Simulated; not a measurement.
# Ni: geometry relaxation (part 1 of 2)

Ni (slab, 4 atoms in the cell), computed with DFT, PBE, all-electron LAPW, scalar-relativistic, spin-polarised.

It belongs to a series of runs on one base structure; here: atoms relaxed, LAPW. Figures and captions count atoms from 1; the log counts them from 0 in places.

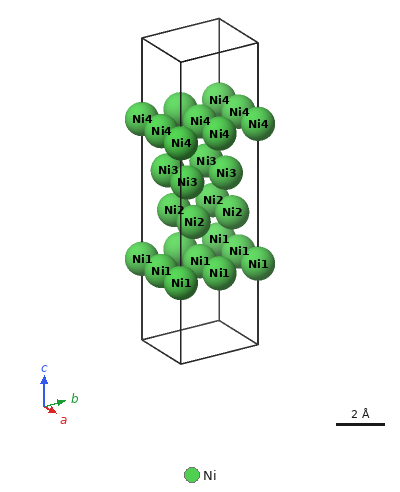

*The structure as given in the input (spheres-only view of the 2 × 2 repeat of the cell, with the vacuum cut short, seen slightly off an axis; atoms are numbered from 1 in the order of the input).*

## Results in brief

```json
{"quantity": "outcome", "value": "converged"}
{"quantity": "electrons in bands", "value": "72"}
{"quantity": "free energy", "value": "−165530.1720 eV"}
{"quantity": "Fermi energy", "value": "3.591 eV"}
{"quantity": "net moment of the cell", "value": "2.66 μB"}
{"quantity": "integrated absolute moment", "value": "3.09 μB"}
{"quantity": "final volume", "value": "118.45 Å³"}
{"quantity": "largest force (length of the vector) at the end", "value": "0.003 eV/Å"}
{"quantity": "hardware", "value": "2 threads of Arm Neoverse V2, 24 GiB of memory available, shared host"}
{"quantity": "wall time", "value": "4.1 min (CPU time 8.2 min)"}
{"quantity": "peak memory", "value": "1 GiB"}
```

## Input
```yaml
crystal:
  lattice:
    - [2.4880368655, 0.0, 0.0]
    - [-1.2440184327, 2.1547031311, 0.0]
    - [0.0, 0.0, 22.0944]
  atoms:
    - { symbol: Ni, position: [0.0, 0.0, 0.3634997658], spin: 1.0 }
    - { symbol: Ni, position: [0.3333333333, 0.6666666667, 0.4542488213], spin: 1.0 }
    - { symbol: Ni, position: [0.6666666667, 0.3333333333, 0.5457515064], spin: 1.0 }
    - { symbol: Ni, position: [0.0, 0.0, 0.6364999059], spin: 1.0 }
magnetization:
  spin_polarized: true
kpoints:
  mp_grid: { grid: [19, 19, 1] }
scf:
  occupations: { method: fermi_dirac, width: 0.05 }
hamiltonian:
  xc: pbe
  pseudopotentials: { kind: all_electron, lapw: { basis_error: 0.001 } }
output:
  forces: true
  stress: true
  eigenvalues: true
relax:
  f_tol: 0.01
  max_steps: 12
efield:
  axis: 3
  amplitude: 0
  dipole_correction: true
```

Launched with:
```bash
dft run input.yaml --threads 2 --pin off --max-ram 6144MiB --backend cpu --events-out ev --progress --plain --runs-dir out
```

## Output
```
The last accepted step is kept in [file] (removed where the run ends without a failure and the disk answers)
LAPW: plane waves up to 9.451 Å⁻¹, error target 1.0e-3 eV per atom; small_component_spin mean_spin; Ni in spheres of 1.196 Å, 18 of its electrons in bands, Dirac shells [] (how accurate: hamiltonian.pseudopotentials.lapw.basis_error, Limitations)
Engine: dft, aarch64-unknown-linux-gnu
Pseudopotentials: kind: all_electron
Pseudopotential: Ni, LAPW, valence charge 18, lapw/all_electron/scalar/gaussian/Ni, Koelling and Harmon's equation, gaussian nucleus
Functional definition: PBE
  parameter kappa = 0.804
  parameter beta = 0.06672455060314922
  exchange = pbe_x(kappa = kappa, mu = beta*pi^2/3)
  correlation = pbe_c(beta = beta)
Crystal: 4 atoms, lattice volume = 118.448 Å³
Basis set: ecut = 340.32702477893866 eV, 1723 PW (Γ), exchange–correlation at level 2
Bands: 46, of which v1, the nominal top of the filled ones, is band 36 counted from 1 (35 counted from 0)
Symmetry: 6 space group operations
k-points: 40 of 361 (time reversal used)
Non-local potential: Ni, projectors of the file, none
Initial density: superposition of atomic densities (neutral atoms: chi_scale 0, normalization atom)
Starting moments: Σ|m| = 4 μB on 4 of 4 sites
Initial wavefunctions: plane waves of lowest kinetic energy (no species holds an atomic orbital)
Functional: x = pbe(κ = 0.804, μ = 0.2195149727645171), c = pbe(β = 0.06672455060314922)
iter 1 solved again at ethr=8.68e-3 eV; its pass at ethr=1.00e-1 eV (dr2=6.25e0 eV) is discarded
SCF iter   1: F=—  HF=-165530.802345 eV  |F-HF|=—  |Δ(HF+E_count)|=         —  Δρ=1.50e-2 (↑9.37e-3 ↓1.50e-2)  dr2=6.29e0  dr2_m=7.37e-2  M=2.906 μB ∫|m|=3.151 μB  β_m=1.00  ethr=8.68e-3  p=-0.000 e·Å  D=-9.32e-14 V/Å  ΔV_dip=0.00 eV  dr2_dipole=2.79e-10  V_vac-E_F(+/−)=8.76/8.76 eV  ⟨swp⟩=2.0  Hψ=24337  notcnv=0
Mixer restart at iter 1: flushing history
efield: sawtooth ramp at fractional position 0.9500 (placed from the atoms, in the widest stretch of the axis that holds none; the zero of the levels goes with the place), width 0.1000; the density the first Hamiltonian is built on has a dipole p = -0.000 e·Å; the dipole correction subtracts the counter field D = -8.86e-12 V/Å, which shifts the + side's vacuum level by +0.00 eV against the − side's; the planar-averaged density in the ramp window peaks in size at 1.6e-6 e/Å³
preconditioner: auto → LDOS  [metal: Δε(μ)=0.010 eV  Ē_g=8.600 eV  σ=0.050 eV  W_gap=0.05  n_scr=16 (ndim 8)  ℏωp=21.6 eV  f_vac=0.573  D(μ)=8.87/eV (n_scr^D=114)]
spin=Collinear: LDOS preconditioning applied to the charge; magnetization (m = ρ↑ − ρ↓) channel mixes plain (no charge-response kernel on spin).
SCF iter   2: F=—  HF=-165530.367774 eV  |F-HF|=—  |Δ(HF+E_count)|=   4.35e-1  Δρ=6.96e-3 (↑5.37e-3 ↓6.96e-3)  dr2=2.55e0  dr2_m=3.23e-3  M=2.673 μB ∫|m|=3.064 μB  β_m=0.39  ethr=8.68e-3  p=0.000 e·Å  D=7.73e-7 V/Å  ΔV_dip=-0.00 eV  dr2_dipole=1.36e-10  V_vac-E_F(+/−)=7.52/7.52 eV  ⟨swp⟩=2.1  Hψ=11048  notcnv=0
density mixer auto → msr1: a metal under ldos (density of states about μ 3.38 of a free-electron gas's, 16 screened modes)
SCF iter   3: F=—  HF=-165530.127909 eV  |F-HF|=—  |Δ(HF+E_count)|=   2.40e-1  Δρ=5.04e-3 (↑5.04e-3 ↓3.13e-3)  dr2=3.34e-1  dr2_m=9.82e-3  M=2.552 μB ∫|m|=3.018 μB  β_m=0.68  ethr=3.54e-3  p=0.000 e·Å  D=1.29e-6 V/Å  ΔV_dip=-0.00 eV  dr2_dipole=6.33e-11  V_vac-E_F(+/−)=5.98/5.98 eV  ⟨swp⟩=2.8  Hψ=11206  notcnv=0
iter 4 solved again at ethr=1.41e-5 eV; its pass at ethr=4.63e-4 eV (dr2=1.02e-2 eV) is discarded
SCF iter   4: F=—  HF=-165530.170280 eV  |F-HF|=—  |Δ(HF+E_count)|=         —  Δρ=1.68e-3 (↑1.68e-3 ↓1.21e-3)  dr2=9.92e-3  dr2_m=1.02e-3  M=2.642 μB ∫|m|=3.057 μB  β_m=0.56  ethr=1.41e-5  p=-0.000 e·Å  D=-3.72e-7 V/Å  ΔV_dip=0.00 eV  dr2_dipole=9.75e-11  V_vac-E_F(+/−)=5.25/5.25 eV  ⟨swp⟩=2.0  Hψ=18874  notcnv=0
the basis was enlarged: its passes take 2.1 MiB over the memory plan, 2 of 2 planned eigensolver slots
SCF iter   5: F=—  HF=-165530.170391 eV  |F-HF|=—  |Δ(HF+E_count)|=         —  Δρ=1.89e-3 (↑1.89e-3 ↓9.93e-4)  dr2=3.06e-2  dr2_m=1.99e-3  M=2.664 μB ∫|m|=3.071 μB  β_m=0.56  ethr=1.38e-5  p=0.000 e·Å  D=3.06e-7 V/Å  ΔV_dip=-0.00 eV  dr2_dipole=2.89e-11  V_vac-E_F(+/−)=5.17/5.17 eV  ⟨swp⟩=3.0  Hψ=11769  notcnv=0
SCF iter   6: F=—  HF=-165530.170388 eV  |F-HF|=—  |Δ(HF+E_count)|=   3.69e-6  Δρ=1.28e-3 (↑1.28e-3 ↓6.77e-4)  dr2=4.91e-3  dr2_m=9.29e-4  M=2.665 μB ∫|m|=3.074 μB  β_m=0.78  ethr=1.38e-5  p=0.000 e·Å  D=2.08e-7 V/Å  ΔV_dip=-0.00 eV  dr2_dipole=8.72e-12  V_vac-E_F(+/−)=5.02/5.02 eV  ⟨swp⟩=2.8  Hψ=10817  notcnv=0
SCF iter   7: F=—  HF=-165530.171736 eV  |F-HF|=—  |Δ(HF+E_count)|=   1.35e-3  Δρ=4.30e-4 (↑4.30e-4 ↓3.14e-4)  dr2=4.95e-3  dr2_m=1.66e-5  M=2.656 μB ∫|m|=3.084 μB  β_m=0.65  ethr=6.82e-6  p=0.000 e·Å  D=3.64e-7 V/Å  ΔV_dip=-0.00 eV  dr2_dipole=3.88e-10  V_vac-E_F(+/−)=5.06/5.06 eV  ⟨swp⟩=2.0  Hψ=10377  notcnv=0
SCF iter   8: F=—  HF=-165530.171742 eV  |F-HF|=—  |Δ(HF+E_count)|=   5.62e-6  Δρ=3.39e-4 (↑2.67e-4 ↓3.39e-4)  dr2=3.09e-3  dr2_m=2.31e-6  M=2.658 μB ∫|m|=3.087 μB  β_m=0.83  ethr=6.82e-6  p=0.000 e·Å  D=3.56e-7 V/Å  ΔV_dip=-0.00 eV  dr2_dipole=9.40e-11  V_vac-E_F(+/−)=5.03/5.03 eV  ⟨swp⟩=2.0  Hψ=10375  notcnv=0
SCF iter   9: F=—  HF=-165530.171868 eV  |F-HF|=—  |Δ(HF+E_count)|=   1.26e-4  Δρ=2.56e-4 (↑1.96e-4 ↓2.56e-4)  dr2=1.21e-3  dr2_m=7.92e-6  M=2.659 μB ∫|m|=3.090 μB  β_m=0.91  ethr=4.29e-6  p=-0.000 e·Å  D=-1.45e-7 V/Å  ΔV_dip=0.00 eV  dr2_dipole=8.85e-10  V_vac-E_F(+/−)=5.03/5.03 eV  ⟨swp⟩=2.0  Hψ=10375  notcnv=0
SCF iter  10: F=—  HF=-165530.172040 eV  |F-HF|=—  |Δ(HF+E_count)|=   1.72e-4  Δρ=9.49e-5 (↑9.03e-5 ↓9.49e-5)  dr2=2.19e-4  dr2_m=1.80e-6  M=2.659 μB ∫|m|=3.094 μB  β_m=0.91  ethr=1.68e-6  p=0.000 e·Å  D=2.48e-6 V/Å  ΔV_dip=-0.00 eV  dr2_dipole=6.84e-8  V_vac-E_F(+/−)=5.05/5.05 eV  ⟨swp⟩=2.0  Hψ=10416  notcnv=0
SCF iter  11: F=—  HF=-165530.172054 eV  |F-HF|=—  |Δ(HF+E_count)|=   1.38e-5  Δρ=3.40e-5 (↑3.40e-5 ↓2.62e-5)  dr2=1.22e-5  dr2_m=2.92e-7  M=2.659 μB ∫|m|=3.094 μB  β_m=0.80  ethr=3.04e-7  p=-0.000 e·Å  D=-4.88e-6 V/Å  ΔV_dip=0.00 eV  dr2_dipole=4.16e-7  V_vac-E_F(+/−)=5.06/5.06 eV  ⟨swp⟩=2.5  Hψ=10441  notcnv=0
SCF iter  12: F=—  HF=-165530.172048 eV  |F-HF|=—  |Δ(HF+E_count)|=   5.31e-6  Δρ=2.12e-5 (↑1.34e-5 ↓2.12e-5)  dr2=7.21e-6  dr2_m=1.49e-7  M=2.659 μB ∫|m|=3.092 μB  β_m=0.73  ethr=1.70e-8  p=0.000 e·Å  D=4.04e-6 V/Å  ΔV_dip=-0.00 eV  dr2_dipole=5.02e-8  V_vac-E_F(+/−)=5.06/5.06 eV  ⟨swp⟩=3.0  Hψ=11032  notcnv=0
SCF iter  13: F=—  HF=-165530.172049 eV  |F-HF|=—  |Δ(HF+E_count)|=   1.62e-7  Δρ=4.09e-6 (↑4.09e-6 ↓3.29e-6)  dr2=2.05e-7  dr2_m=1.01e-8  M=2.659 μB ∫|m|=3.091 μB  β_m=0.75  ethr=1.00e-8  p=-0.000 e·Å  D=-1.98e-6 V/Å  ΔV_dip=0.00 eV  dr2_dipole=1.31e-8  V_vac-E_F(+/−)=5.06/5.06 eV  ⟨swp⟩=2.2  Hψ=10411  notcnv=0
SCF iter  14: F=-165530.172049 eV  HF=-165530.172049 eV  |F-HF|=7.36e-8  |Δ(HF+E_count)|=   1.08e-7  Δρ=2.08e-6 (↑1.14e-6 ↓2.08e-6)  dr2=7.48e-8  dr2_m=1.97e-9  M=2.659 μB ∫|m|=3.091 μB  ethr=2.85e-10  p=0.000 e·Å  D=2.93e-6 V/Å  ΔV_dip=-0.00 eV  dr2_dipole=1.78e-8  V_vac-E_F(+/−)=5.06/5.06 eV  ⟨swp⟩=3.0  Hψ=10834  notcnv=0
SCF 1 converged in 14 iterations: F = -165530.172049 eV  dr2 = 7.48e-8
relax step   1: F+E_penalty+E_count = -165530.17204863 eV  Δ(F+E_penalty+E_count) = +0.000e0 eV  max|allowed force component| = 2.996e-3 eV/Å  Δτ_max = 0.0000 Å  (14 SCF iters, dr2 threshold 2.50e-6 eV, accepted)
Initial density: handed on by an earlier stage of this run
Starting moments: Σ|m| = 4 μB on 4 of 4 sites; this step starts from the density that it was given
Initial wavefunctions: those handed on with the density
iter 1 solved again at ethr=1.50e-10 eV; its pass at ethr=1.00e-1 eV (dr2=1.08e-7 eV) is discarded
```
